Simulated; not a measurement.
# Phonons of Ta-Au-Au-Ta stack of (100) layers

Question: is the lattice of Ta-Au-Au-Ta stack of (100) layers stable, and if so, what are its coupling constant and resistivity?

Main program and level: unnamed code; DFT PBEsol, scalar-relativistic, plane waves, PAW; PAW set soft_1.

**1. Set-up**

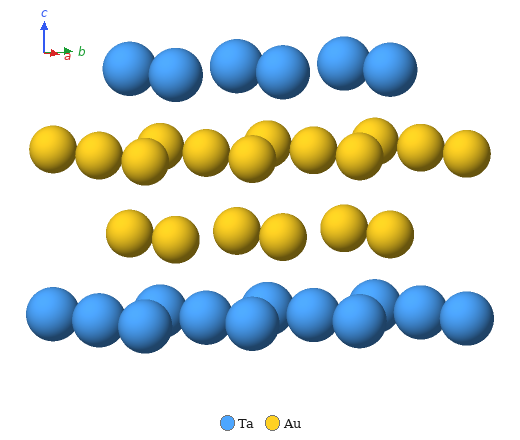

The cell as given, from the side, with the c axis up (tantalum blue, gold yellow). 2×3×1 cells are drawn. Some periodic images of atoms are drawn too.

The cell holds 4 atoms: 2 Ta and 2 Au. Cell: a = 2.885 Å, b = 2.885 Å, c = 17.120 Å, α = 90.0°, β = 90.0°, γ = 90.0°. Vacuum lies along c.

**2. Rough relaxation**

Large forces or a large pressure at the start call for a first relaxation with loose thresholds.

Input file input.yaml:

```yaml
crystal:
  lattice:
    - [2.885, 0.0, 0.0]
    - [0.0, 2.885, 0.0]
    - [0.0, 0.0, 17.12]
  atoms:
    - { symbol: Ta, position: [0.0, 0.0, 0.32126168] }
    - { symbol: Au, position: [0.5, 0.5, 0.44042056] }
    - { symbol: Au, position: [0.0, 0.0, 0.55957944] }
    - { symbol: Ta, position: [0.5, 0.5, 0.67873832] }
  periodic: [true, true, false]
kpoints:
  mp_grid: { grid: [8, 8, 1] }
hamiltonian:
  xc: pbesol
  pseudopotentials: { kind: paw, paw: { folder: soft_1 }, xc_functional: pbe }
scf:
  occupations: { method: gaussian, width: 0.1 }
output:
  forces: true
  stress: true
  eigenvalues: true
relax:
  adjacent_minimum: "off"
  f_tol: 0.05
  max_steps: 80
  cell: { stress_2d_tol: 0.02 }
```

Launch:

```console
$ dft run input.yaml --threads 4 --pin off --max-ram 12288MiB --backend cpu --events-out ev --progress --plain --runs-dir out
```

Numbers of over 12 decimals in the logs are rounded to 6 here.

The log of the run:

```text
Warning: crystal.periodic: the lattice vector that does not repeat stood 0.000° off the slab's normal, 17.120 Å along it as the deck builds it. The run solves the slab on a vector along the normal, 36.040 Å long, with every atom where it was (on the deck's vector they left 11.00 Å outside them, and the widest stretch free of ions among them is 2.04 Å). A fractional position that the run reports is one of the run's ce [...]
The last accepted step is kept in <dir> (removed where the run ends without a failure and the disk answers)
crystal.periodic: the lattice vector that does not repeat stood 0.000° off the slab's normal, 17.120 Å along it as the deck builds it. The run solves the slab on a vector along the normal, 36.040 Å long, with every atom where it was (on the deck's vector they left 11.00 Å outside them, and the widest stretch free of ions among them is 2.04 Å). A fractional position that the run reports is one of the run's cell, which [...]
Engine: dft, aarch64-unknown-linux-gnu
Pseudopotentials: kind: paw
Pseudopotential: Ta, paw, valence charge 13, recommended cutoff 420 eV (normal), soft_1/Ta.paw
Pseudopotential: Au, paw, valence charge 19, recommended cutoff 420 eV (normal), soft_1/Au.paw
Functional definition: PBEsol
  exchange = pbesol_x
  correlation = pbesol_c
Crystal: 4 atoms, lattice volume = 299.969 Å³
Basis set: ecut = 420 eV, 5829 PW (Γ), exchange–correlation on 40×40×486 points (8 copies of the dense FFT grid, shifted against one another)
Bands: 39, of which v1, the nominal top of the filled ones, is band 32 counted from 1 (31 counted from 0)
Symmetry: 16 space group operations
Space group: P4/nmm (ITA 129), of the structure as read, at distance tolerance 6.7e-5 Å
k-points: 15 of 64
Non-local potential: Ta, projectors of the file, l = 0: 3, l = 1: 2, l = 2: 2, l = 3: 1
Non-local potential: Au, projectors of the file, l = 0: 3, l = 1: 2, l = 2: 2, l = 3: 1
PAW form: soft (Blöchl's): semilocal exchange-correlation on the pseudo side does not see the compensation charge
PAW frozen core: Ta, regenerated for the run's functional, and the local potential with it (the file was generated under x = pbe(κ = 0.804, μ = 0.219515), c = pbe(β = 0.066725))
PAW frozen core: Au, regenerated for the run's functional, and the local potential with it (the file was generated under x = pbe(κ = 0.804, μ = 0.219515), c = pbe(β = 0.066725))
PAW one-centre angular grid: Ta, 590 points (default); XC on 64 Gauss nodes
PAW one-centre angular grid: Au, 590 points (default); XC on 64 Gauss nodes
Initial density: superposition of atomic densities (neutral atoms: chi_scale 0, normalization atom)
Initial wavefunctions: pseudopotential atomic-orbital guess
Functional: x = pbesol(κ = 0.804, μ = 0.123457), c = pbesol(β = 0.046)
SCF iter   1: F=—  HF=-45632.666985 eV  |F-HF|=—  |Δ(HF+E_count)|=         —  Δρ=6.26e-2  dr2=3.78e1  ethr=3.10e-3  ⟨swp⟩=14.6  Hψ=4056  notcnv=0
preconditioner: auto → LDOS  [metal: Δε(μ)=0.046 eV  Ē_g=5.202 eV  σ=0.100 eV  W_gap=0.24  n_scr=24 (ndim 8)  ℏωp=12.1 eV  f_vac=0.702  D(μ)=6.80/eV (n_scr^D=22)  β→1.0]
SCF iter   2: F=—  HF=-45629.808365 eV  |F-HF|=—  |Δ(HF+E_count)|=    2.86e0  Δρ=2.70e-2  dr2=6.59e0  ethr=3.10e-3  ⟨swp⟩=4.2  Hψ=1661  notcnv=0  defer=20
SCF iter   3: F=—  HF=-45629.455555 eV  |F-HF|=—  |Δ(HF+E_count)|=   3.53e-1  Δρ=1.81e-2  dr2=1.73e0  ethr=3.10e-3  ⟨swp⟩=4.1  Hψ=1576  notcnv=0  defer=20
SCF iter   4: F=—  HF=-45629.110298 eV  |F-HF|=—  |Δ(HF+E_count)|=   3.45e-1  Δρ=4.49e-3  dr2=3.29e-1  ethr=2.71e-3  ⟨swp⟩=2.8  Hψ=1194  notcnv=0  defer=20
SCF iter   5: F=—  HF=-45629.102278 eV  |F-HF|=—  |Δ(HF+E_count)|=   8.02e-3  Δρ=1.63e-3  dr2=1.69e-2  ethr=5.14e-4  ⟨swp⟩=3.5  Hψ=1192  notcnv=0  defer=19
SCF iter   6: F=—  HF=-45629.099740 eV  |F-HF|=—  |Δ(HF+E_count)|=   2.54e-3  Δρ=7.20e-4  dr2=2.24e-3  ethr=2.65e-5  ⟨swp⟩=3.7  Hψ=1358  notcnv=0  defer=19
SCF iter   7: F=—  HF=-45629.099955 eV  |F-HF|=—  |Δ(HF+E_count)|=   2.14e-4  Δρ=3.11e-4  dr2=6.71e-4  ethr=3.50e-6  ⟨swp⟩=3.4  Hψ=1293  notcnv=0  defer=19
SCF iter   8: F=—  HF=-45629.099935 eV  |F-HF|=—  |Δ(HF+E_count)|=   1.97e-5  Δρ=1.02e-4  dr2=3.61e-5  ethr=1.05e-6  ⟨swp⟩=3.2  Hψ=981  notcnv=0  defer=19
SCF iter   9: F=—  HF=-45629.100015 eV  |F-HF|=—  |Δ(HF+E_count)|=   8.02e-5  Δρ=3.07e-5  dr2=2.76e-6  ethr=5.64e-8  ⟨swp⟩=4.1  Hψ=1388  notcnv=0  defer=19
SCF iter  10: F=—  HF=-45629.100015 eV  |F-HF|=—  |Δ(HF+E_count)|=   1.48e-7  Δρ=1.04e-5  dr2=6.04e-7  ethr=4.30e-9  ⟨swp⟩=3.4  Hψ=1168  notcnv=0  defer=19
iter 11 did not close the SCF: its close was put off until two iterations running show no level that it waits for move by more than its bar (scf_convergence_deferred on its scf_iter line)
SCF iter  11: F=-45629.100015 eV  HF=-45629.100015 eV  |F-HF|=1.71e-8  |Δ(HF+E_count)|=   1.96e-7  Δρ=2.32e-6  dr2=2.50e-8  ethr=1.56e-10  ⟨swp⟩=18.7  Hψ=4277  notcnv=0
iter 12 did not close the SCF: its close was put off until two iterations running show no level that it waits for move by more than its bar (scf_convergence_deferred on its scf_iter line)
SCF iter  12: F=-45629.100015 eV  HF=-45629.100015 eV  |F-HF|=2.83e-9  |Δ(HF+E_count)|=   2.32e-8  Δρ=7.80e-7  dr2=4.61e-9  ethr=3.90e-11  ⟨swp⟩=3.8  Hψ=2344  notcnv=0
SCF iter  13: F=-45629.100015 eV  HF=-45629.100015 eV  |F-HF|=1.49e-9  |Δ(HF+E_count)|=   3.62e-9  Δρ=2.31e-7  dr2=5.94e-10  ethr=7.20e-12  ⟨swp⟩=3.9  Hψ=2195  notcnv=0
SCF 1 converged in 13 iterations: F = -45629.100015 eV  dr2 = 5.94e-10
  greatest PAW one-centre occupation: 1.000 electrons in one spin orbital (limit 2), on the Au atom at site 2 (counted from 0), in its partial waves of l = 0
relax step   1: F+E_penalty+E_count = -45629.10001512 eV  Δ(F+E_penalty+E_count) = +0.000e0 eV  max|allowed force component| = 9.015e-1 eV/Å  Δτ_max = 0.0000 Å  P = -11.403 N/m  Ω = 299.969 Å³  fix = [c, alpha, beta]  reactions: c +0.000 N/m  (13 SCF iters, dr2 threshold 1.00e-7 eV, accepted)
Crystal: 4 atoms, lattice volume = 271.986 Å³
Basis set: ecut = 420 eV, 5421 PW (Γ), exchange–correlation on 40×40×486 points (8 copies of the dense FFT grid, shifted against one another)
Initial density: handed on by an earlier stage of this run
Initial wavefunctions: those handed on with the density
SCF iter   1: F=—  HF=-45629.251660 eV  |F-HF|=—  |Δ(HF+E_count)|=         —  Δρ=1.49e-2  dr2=2.50e0  ethr=3.10e-3  ⟨swp⟩=15.5  Hψ=3665  notcnv=0
preconditioner: auto → LDOS  [insulator: Δε(μ)=0.109 eV  Ē_g=6.574 eV  σ=0.100 eV  W_gap=0.52  n_scr=24 (ndim 8)  ℏωp=12.7 eV  f_vac=0.705  D(μ)=3.71/eV (n_scr^D=18)  ε∞_Penn≈4.8  β→1.0]
[...]
SCF iter   8: F=—  HF=-45629.343558 eV  |F-HF|=—  |Δ(HF+E_count)|=   4.03e-5  Δρ=3.57e-6  dr2=4.66e-8  ethr=1.75e-9  ⟨swp⟩=3.5  Hψ=1121  notcnv=0  defer=18
SCF iter   9: F=—  HF=-45629.343558 eV  |F-HF|=—  |Δ(HF+E_count)|=   6.59e-8  Δρ=1.35e-6  dr2=9.59e-9  ethr=7.28e-11  ⟨swp⟩=3.7  Hψ=1398  notcnv=0  defer=18
SCF iter  10: F=—  HF=-45629.343558 eV  |F-HF|=—  |Δ(HF+E_count)|=   9.34e-9  Δρ=3.30e-7  dr2=4.49e-10  ethr=1.50e-11  ⟨swp⟩=3.3  Hψ=1166  notcnv=0  defer=18
SCF iter  11: F=—  HF=-45629.343558 eV  |F-HF|=—  |Δ(HF+E_count)|=   2.12e-9  Δρ=1.04e-7  dr2=5.10e-11  ethr=1.00e-12  ⟨swp⟩=3.5  Hψ=1262  notcnv=0  defer=18
SCF iter  12: F=—  HF=-45629.343558 eV  |F-HF|=—  |Δ(HF+E_count)|=  4.00e-10  Δρ=3.28e-8  dr2=4.88e-12  ethr=1.00e-12  ⟨swp⟩=1.9  Hψ=696  notcnv=0  defer=18
SCF iter  13: F=-45629.343558 eV  HF=-45629.343558 eV  |F-HF|=1.60e-10  |Δ(HF+E_count)|=  2.91e-11  Δρ=1.09e-8  dr2=3.78e-13  ethr=1.00e-12  ⟨swp⟩=22.5  Hψ=4554  notcnv=0
SCF 3 converged in 13 iterations: F = -45629.343558 eV  dr2 = 3.78e-13
relax step   3: F+E_penalty+E_count = -45629.34355790 eV  Δ(F+E_penalty+E_count) = -2.435e-1 eV  max|allowed force component| = 1.537e-1 eV/Å  Δτ_max = 0.0733 Å  P = -4.762 N/m  Ω = 286.005 Å³  energy of the carried Pulay correction = +7.618e-4 eV  fix = [c, alpha, beta]  reactions: c +0.000 N/m  (13 SCF iters, accepted)
[...]
relax step   4: F+E_penalty+E_count = -45629.37867172 eV  Δ(F+E_penalty+E_count) = -3.511e-2 eV  max|allowed force component| = 1.237e-1 eV/Å  Δτ_max = 0.0466 Å  P = +1.921 N/m  Ω = 275.024 Å³  energy of the carried Pulay correction = +1.387e-3 eV  fix = [c, alpha, beta]  reactions: c +0.000 N/m  (7 SCF iters, dr2 threshold 4.00e-7 eV, accepted)
[...]
relax step   5: F+E_penalty+E_count = -45629.38218867 eV  Δ(F+E_penalty+E_count) = -3.517e-3 eV  max|allowed force component| = 6.633e-2 eV/Å  Δτ_max = 0.0181 Å  P = -0.285 N/m  Ω = 277.079 Å³  energy of the carried Pulay correction = +1.268e-3 eV  fix = [c, alpha, beta]  reactions: c +0.000 N/m  (6 SCF iters, dr2 threshold 4.00e-7 eV, accepted)
[...]
relax step   6: F+E_penalty+E_count = -45629.38284038 eV  Δ(F+E_penalty+E_count) = -6.517e-4 eV  max|allowed force component| = 7.433e-3 eV/Å  Δτ_max = 0.0088 Å  P = -0.027 N/m  Ω = 276.978 Å³  energy of the carried Pulay correction = +1.274e-3 eV  fix = [c, alpha, beta]  reactions: c +0.000 N/m  (5 SCF iters, dr2 threshold 2.75e-7 eV, accepted)
[...]
relax step   7: F+E_penalty+E_count = -45629.38285590 eV  Δ(F+E_penalty+E_count) = -1.552e-5 eV  max|allowed force component| = 4.162e-4 eV/Å  Δτ_max = 0.0012 Å  P = -0.005 N/m  Ω = 276.883 Å³  energy of the carried Pulay correction = +1.279e-3 eV  fix = [c, alpha, beta]  reactions: c +0.000 N/m  (6 SCF iters, dr2 threshold 7.17e-10 eV, accepted)
Initial wavefunctions: pseudopotential atomic-orbital guess (no wavefunctions were taken with the density)
iter 1 solved again at ethr=1.80e-7 eV; its pass at ethr=3.10e-3 eV (dr2=1.15e-4 eV) is discarded
SCF iter   1: F=—  HF=-45629.381550 eV  |F-HF|=—  |Δ(HF+E_count)|=         —  Δρ=7.59e-5  dr2=2.29e-6  ethr=1.80e-7  ⟨swp⟩=7.1  Hψ=7114  notcnv=0
preconditioner: auto → LDOS  [metal: Δε(μ)=0.094 eV  Ē_g=6.426 eV  σ=0.100 eV  W_gap=0.46  n_scr=24 (ndim 8)  ℏωp=12.6 eV  f_vac=0.696  D(μ)=4.09/eV (n_scr^D=18)  β→1.0]
SCF iter   2: F=—  HF=-45629.381601 eV  |F-HF|=—  |Δ(HF+E_count)|=   5.08e-5  Δρ=1.55e-5  dr2=4.95e-7  ethr=3.58e-9  ⟨swp⟩=4.0  Hψ=1517  notcnv=0
SCF iter   3: F=—  HF=-45629.381600 eV  |F-HF|=—  |Δ(HF+E_count)|=   1.26e-7  Δρ=6.00e-6  dr2=1.14e-7  ethr=7.73e-10  ⟨swp⟩=3.4  Hψ=1352  notcnv=0
SCF iter   4: F=—  HF=-45629.381600 eV  |F-HF|=—  |Δ(HF+E_count)|=   6.43e-9  Δρ=9.13e-7  dr2=4.38e-9  ethr=1.78e-10  ⟨swp⟩=4.1  Hψ=1448  notcnv=0
SCF iter   5: F=—  HF=-45629.381600 eV  |F-HF|=—  |Δ(HF+E_count)|=   3.79e-9  Δρ=3.14e-7  dr2=1.18e-9  ethr=6.84e-12  ⟨swp⟩=3.9  Hψ=1477  notcnv=0
SCF iter   6: F=—  HF=-45629.381600 eV  |F-HF|=—  |Δ(HF+E_count)|=   1.98e-9  Δρ=9.49e-8  dr2=4.48e-11  ethr=1.84e-12  ⟨swp⟩=2.9  Hψ=1003  notcnv=0
SCF iter   7: F=—  HF=-45629.381600 eV  |F-HF|=—  |Δ(HF+E_count)|=  2.84e-10  Δρ=3.42e-8  dr2=3.33e-12  ethr=1.00e-12  ⟨swp⟩=1.9  Hψ=746  notcnv=0
SCF iter   8: F=-45629.381600 eV  HF=-45629.381600 eV  |F-HF|=2.62e-10  |Δ(HF+E_count)|=  1.31e-10  Δρ=1.61e-8  dr2=9.09e-13  ethr=1.00e-12  ⟨swp⟩=15.3  Hψ=4338  notcnv=0
SCF 8 converged in 8 iterations: F = -45629.381600 eV  dr2 = 9.09e-13
relax step   8: F+E_penalty+E_count = -45629.38160049 eV  Δ(F+E_penalty+E_count) = +1.255e-3 eV  max|allowed force component| = 1.525e-4 eV/Å  Δτ_max = 0.0000 Å  P = -0.007 N/m  Ω = 276.883 Å³  fix = [c, alpha, beta]  reactions: c +0.000 N/m  stress off target by 7.35e-3 N/m on what of the cell is left free  SCF on the basis re-selected at this cell (its energy is not comparable with the rows above)  (8 SCF iters)
basis re-selected at this cell: Δ(F+E_penalty+E_count) = +1.255e-3 eV, ΔP = -0.002 N/m vs the last step (what re-selecting the basis moved, of the pressure what is left beyond the Pulay correction that the steps carried, after the strain that the cell walked since its last selection, with what the two solves' SCF thresholds leave and, on support functions, any second-order correction that the steps lacked; it is no m [...]
SCF converged after 8 iterations
Free energy (F): -45629.381600 eV
Harris-Foulkes:  -45629.381600 eV  (|F-HF|=2.62e-10)
Internal energy: -45629.361159 eV  (E = F + TS)
E sigma→0 (E₀):  -45629.371380 eV
Entropy (-TS):   -0.020442 eV (-5.110 meV/atom)
Fermi energy:    -5.280257 eV
--- Per-component energies (eV) ---
  E_band       = -2275.339856
  E_kinetic    = 1940.544080
  E_local      = -314561.268460  (includes V_loc(G=0)·N_el)
  E_nonlocal   = 182.092431
  E_hartree    = 156076.748286
  E_xc         = -1064.793138
  E_vxc        = -987.809844  (∫ρ·V_xc dr)
  E_paw        = -35540.656644  (= ΣΔE_a)
  E_vpaw       = -1002.397764  (= ΣTr[D̂ρ^β])
  E_aug_tail   = 0.003343  (compensation charges beyond the density's cutoff)
  E_ewald      = 147336.922464
  E_core_change = 1.046480  (= ΣΔE_core)
  E_smearing   = -0.020442  (= −TS)
  E_closure    = -0.000000  (closes the sum)
  Σ components = -45629.381600   (vs F -45629.381600, Δ=0.00e0)
--- Forces (eV/Å), atoms counted from 1 ---
  atom   1  Ta     0.00000000     0.00000000     0.00015255
  atom   2  Au     0.00000000     0.00000000    -0.00007154
  atom   3  Au     0.00000000     0.00000000     0.00007154
  atom   4  Ta     0.00000000     0.00000000    -0.00015255
  max |Σ_I F_I| component: 0.00e0 eV/Å
--- 2D stress c σ (N/m, compression-positive) ---
       -0.007349       0.000000       0.000000
        0.000000      -0.007349       0.000000
        0.000000       0.000000       0.000000
  P = ½ c Tr σ = -0.0073 N/m
--- Band table (eV; the first three rows and the last of 15) ---
  k-point 0: bands = [... 28 lower, -8.1180, -7.7374, -7.6948, -7.0636, -5.6851, -5.5847, -4.6863, -1.9908, ... 3 higher]
  k-point 1: bands = [... 28 lower, -8.3372, -7.4488, -7.2987, -6.9337, -5.5015, -5.4572, -5.0076, -2.1375, ... 3 higher]
  k-point 2: bands = [... 28 lower, -7.7033, -7.5147, -6.2084, -6.1789, -6.0421, -4.8561, -4.3559, -2.1384, ... 3 higher]
  k-point 14: bands = [... 28 lower, -6.4110, -6.4110, -4.9640, -4.9640, -2.7776, -2.7776, -1.6975, -1.6975, ... 3 higher]
--- Relaxed structure (7 steps of the walk, 6 accepted, 1 SCFs on fresh bases) ---
  F+E_penalty+E_count = -45629.38160049 eV   max|allowed force component| = 1.525e-4 eV/Å   (the final SCF, on the basis selected at the relaxed cell)
  cell:  # Å, volume = 276.8830 Å³
    - [2.771761, 0, 0.0]
    - [0, 2.771761, 0.0]
    - [0.0, 0.0, 36.040000]
  atoms:
    - { symbol: Ta, position: [0, 0, 0.149484] }
    - { symbol: Au, position: [0.500000, 0.500000, 0.206319] }
    - { symbol: Au, position: [0, 0, 0.268709] }
    - { symbol: Ta, position: [0.500000, 0.500000, 0.325544] }
```

Wall time 25 s (4 threads of Arm Neoverse V2, shared host); peak memory 0.69 GiB.

Relaxation path:

```csv
step,energy less that of the first step (eV),largest force component (eV/Å),volume (Å³)
1,0.0000,0.9015,299.97
2,0.1111,2.0754,271.99
3,-0.2435,0.1537,286.00
4,-0.2787,0.1237,275.02
5,-0.2822,0.0663,277.08
6,-0.2828,0.0074,276.98
7,-0.2828,0.0004,276.88
8*,-0.2816,0.0002,276.88
```

Relaxation steps marked * repeat the geometry before them on a plane-wave basis chosen anew for their cell, so energy and pressure can jump there. Relaxation step 2 was tried and not accepted.

Forces are held to the 16 operations that the run works with; a distortion that breaks them can't arise in this run.

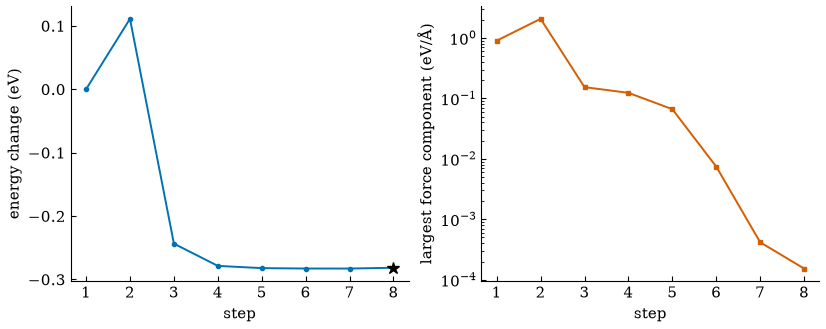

Energy and largest force along the relaxation. Stars mark steps on a basis chosen anew.

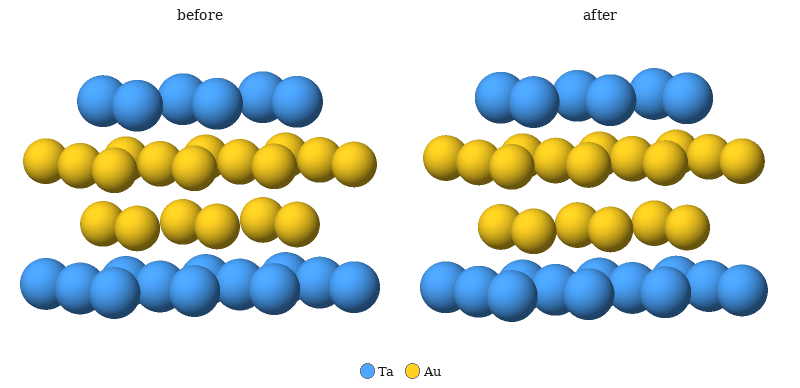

The structure before and after the relaxation, drawn at the same scale.

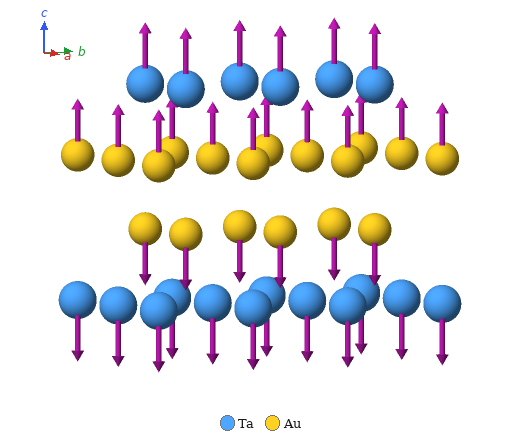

Displacements in the relaxation, exaggerated, measured against the changing cell; the longest in the cell stands for 0.11 Å. 2×3×1 cells are drawn. Some periodic images of atoms are drawn too.

```csv
cell as run,before,after,change
a (Å),2.885,2.772,-3.9 %
b (Å),2.885,2.772,-3.9 %
```

The atoms that moved most (Å, along periodic axes as changes of fractional coordinates times the final cell, across vacuum about the mean position):

```csv
atom,dx,dy,dz,length
Ta4,0.000,0.000,0.113,0.113
Ta1,0.000,0.000,-0.113,0.113
Au2,0.000,0.000,-0.104,0.104
Au3,0.000,0.000,0.104,0.104
```

Final coordinates:

```xyz
4
Lattice="2.7718 0.0000 0.0000 0.0000 2.7718 0.0000 0.0000 0.0000 36.0400" Properties=species:S:1:pos:R:3
Ta    0.0000    0.0000    5.3874
Au    1.3859    1.3859    7.4357
Au    0.0000    0.0000    9.6843
Ta    1.3859    1.3859   11.7326
```

This step gave:

| Quantity | Value |
| --- | --- |
| metallic on mesh | yes |
| gap on the k-mesh | 0 eV |

The relaxation ends with a largest force component of 1.5e-4 eV/Å.

**3. Relaxation**

Lattice constant and positions set the bands and the force constants, so the cell is relaxed first.

input.yaml, the sections that differ from step 2:

```yaml
crystal:
  lattice:
    - [2.7717609742, 0.0, 0.0]
    - [0.0, 2.7717609742, 0.0]
    - [0.0, 0.0, 36.0400001536]
  atoms:
    - { symbol: Ta, position: [0.0, 0.0, 0.149483843] }
    - { symbol: Au, position: [0.5, 0.5, 0.2063190469] }
    - { symbol: Au, position: [0.0, 0.0, 0.268708698] }
    - { symbol: Ta, position: [0.5, 0.5, 0.3255439019] }
  periodic: [true, true, false]
kpoints:
  mp_grid: { grid: [10, 10, 1] }
relax:
  adjacent_minimum: "off"
  f_tol: 0.005
  max_steps: 80
  cell: { stress_2d_tol: 0.02 }
# hamiltonian, scf, output: as in step 2
```

The log of the run:

```text
[the first part of the log is left out]
  E_aug_tail   = 0.003331  (compensation charges beyond the density's cutoff)
  E_ewald      = 147670.391581
  E_core_change = 1.046480  (= ΣΔE_core)
  E_smearing   = -0.024795  (= −TS)
  E_closure    = -0.000000  (closes the sum)
  Σ components = -45629.332408   (vs F -45629.332408, Δ=0.00e0)
--- Forces (eV/Å), atoms counted from 1 ---
  atom   1  Ta     0.00000000     0.00000000    -0.00021294
  atom   2  Au     0.00000000     0.00000000    -0.00002641
[...]
0.000000       0.004485       0.000000
        0.000000       0.000000       0.000000
  P = ½ c Tr σ = 0.0045 N/m
--- Band table (eV; the first three rows and the last of 21) ---
[...]
--- Relaxed structure (4 steps of the walk, 3 accepted, 1 SCFs on fresh bases) ---
[...]
cell:  # Å, volume = 275.2701 Å³
    - [2.763676, 0, 0]
    - [0, 2.763676, 0]
    - [0, 0, 36.0400001536]
  atoms:
    - { symbol: Ta, position: [0, 0, 0.148613] }
    - { symbol: Au, position: [0.5, 0.5, 0.206071] }
    - { symbol: Au, position: [0, 0, 0.268956] }
    - { symbol: Ta, position: [0.5, 0.5, 0.326414] }
```

The job ended after 20 s (4 threads; peak memory 0.71 GiB).

Step by step:

```csv
step,energy less that of the first step (eV),largest force component (eV/Å),volume (Å³)
1,0.0000,0.0993,276.88
2,0.0028,0.1577,275.88
3,-0.0027,0.0016,275.36
4,-0.0027,0.0002,275.27
5,-0.0026,0.0002,275.27
```

The log counts 1 steps on a newly chosen plane-wave basis, not all of them marked here; energy and pressure can jump at such steps. Relaxation step 2 was tried and not accepted.

```csv
cell as run,before,after,change
a (Å),2.772,2.764,-0.3 %
b (Å),2.772,2.764,-0.3 %
```

The atoms that moved most (Å, along periodic axes as changes of fractional coordinates times the final cell, across vacuum about the mean position):

```csv
atom,dx,dy,dz,length
Ta4,0.000,0.000,0.031,0.031
Ta1,0.000,0.000,-0.031,0.031
Au2,0.000,0.000,-0.009,0.009
Au3,0.000,0.000,0.009,0.009
```

Final coordinates:

```xyz
4
Lattice="2.7637 0.0000 0.0000 0.0000 2.7637 0.0000 0.0000 0.0000 36.0400" Properties=species:S:1:pos:R:3
Ta    0.0000    0.0000    5.3560
Au    1.3818    1.3818    7.4268
Au    0.0000    0.0000    9.6932
Ta    1.3818    1.3818   11.7640
```

The relaxation ends with a largest force component of 2.1e-4 eV/Å.

[end of part 1 of 2]

[Logs are printed without paths, hosts, clocks, repeated set-up lines and the standing remarks that a program may print on its own settings, such as how far it seeks lower states.]

[Hosts, paths, dates, database ids (printed as entryN), source tags and the programs' standing remarks are cut or masked in the printed files.]
